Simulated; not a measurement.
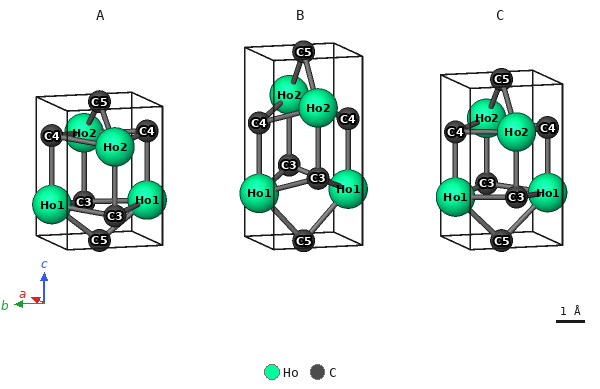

3 geometries from one relaxation of solid Ho₂C₃ (a generated structure, set up in P-4m2) (coarse preliminary run), in shuffled order. Style: ball-and-stick. Shown: the cell of the calculation, from a free direction.

The calculation used DFT PBE, scalar-relativistic, plane waves, PAW; 4f electrons in the core of a trivalent norm-conserving potential. Set-up: plane-wave cutoff 690 eV; k-point mesh 6 × 6 × 4; occupations gaussian; smearing width 0.1 eV; no spin polarisation; cell and atoms relaxed; force threshold 0.04 eV/Å; at most 70 steps.

Q: Put them in the order of the run, from the start to the converged end.

A: B, C, A. They are steps 0, 3, 9, at +571 meV per atom, +196 meV per atom relative to the last. After 8 accepted moves (9 points after the start) the energy has fallen by 571 meV per atom. The largest force component goes from 1.3 to 0.011 eV/Å. The pressure goes from −5.39 to 0.00 GPa. The SCF was repeated once at an unchanged geometry on a basis and grid sized afresh for the cell, which shifted the energy by 0.4 meV per atom at most. The largest moves relative to the cell, 0.70 Å, are those of C3 and C4. C4 goes along +c. Largest moves by element: C 0.70 Å, Ho 0.07 Å. Cell: a = b 3.408 → 3.651 Å (+7.1 %), c 6.966 → 5.116 Å (−26.6 %). Volume −15.7 %. Near-neighbour distances that change, for instance: Ho1–C4 4.371 → 2.573 Å, Ho1–Ho2 4.097 → 3.459 Å, Ho1–Ho1 3.408 → 3.651 Å, Ho1–C5 2.498 → 2.305 Å. New near contacts form, among them: Ho1–C4 (4.37 → 2.57 Å), Ho2–C3 (4.37 → 2.57 Å). Among the angles between lasting bonds that change: Ho1–C3–Ho1 146.8° → 169.3°, Ho1–C3–Ho2 106.6° → 84.7°, Ho1–C5–Ho1 86.0° → 104.7°. The space group stays P-4m2 (No. 115). Cost: 93 s on 1 thread of Arm Neoverse V2, on a shared host, peak memory 0.36 GiB.
